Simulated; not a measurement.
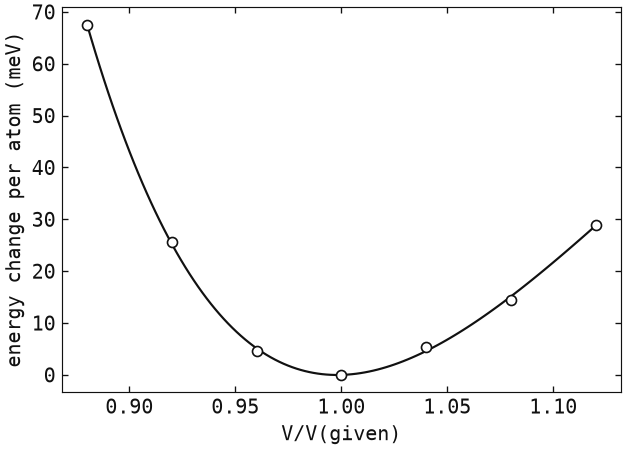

The figure shows the energy change per atom against V/V(given).

Method: plane-wave DFT, scalar-relativistic PAW made under PBE with cores redone for the functional, no dispersion; the given relaxed cell is scaled uniformly, energy at zero smearing counts from the unscaled cell, pressure at the given Fermi-Dirac smearing is positive in compression. Level: r2SCAN, no spin polarisation.

Q: For which of these solids was it computed?
A. C, P6_3/mmc (No. 194), 8.7 Å³/atom
B. Rb, P6/mmm (No. 191), 95.2 Å³/atom
C. K, Fd-3m (No. 227), 114.7 Å³/atom

A: A, C: energy change per atom from 0.00 meV to 67.55 meV, V0 8.715 Å³/atom, B0 113 GPa. The others give: K, energy change per atom from −0.11 meV to 5.68 meV, V0 111.8 Å³/atom, B0 0.798 GPa; Rb, energy change per atom from 0.00 meV to 13.08 meV, V0 94.99 Å³/atom, B0 2.62 GPa.

Time and hardware: 21 timed runs behind this (r2SCAN equation of state; inputs of 2 to 4 atoms) took 10 to 32 s of wall time each (median 18 s), on one thread of Intel Xeon Platinum 8259CL (Skylake/Cascade Lake). The hosts were shared, so the times are rough. The program was a development build.
